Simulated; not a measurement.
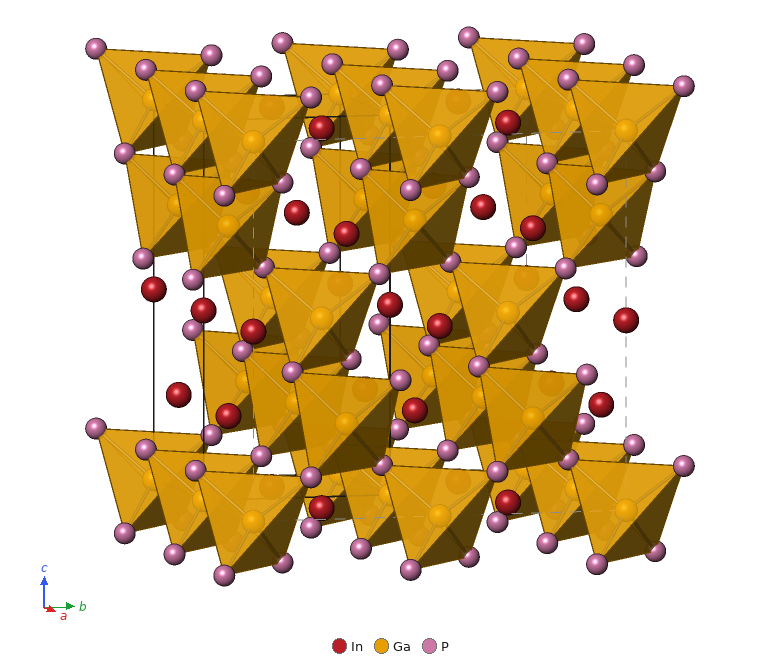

Polyhedra are drawn about Ga (bonds: Ga–P below 2.7 Å); other atoms are plain spheres.

InGaP₂ (space group I-42d, No. 122): coordinates from a relaxation with DFT, r2SCAN+rVV10, plane waves, PAW.

Sharing among the drawn polyhedra:

```tsv
site	polyhedron	corner-sharing neighbours	edge-sharing	face-sharing	bond (Å)
Ga	GaP4 tetrahedron	4	0	0	2.36
```

They form a three-dimensional framework of corner-sharing tetrahedra.

Time and hardware: a run of the r2SCAN+rVV10 relaxation behind this (8 atoms in its input) took 95 s on 2 threads of AMD EPYC 7R13 (Zen 3), with a peak memory of 1.6 GiB. The host was shared, and the program was a development build.
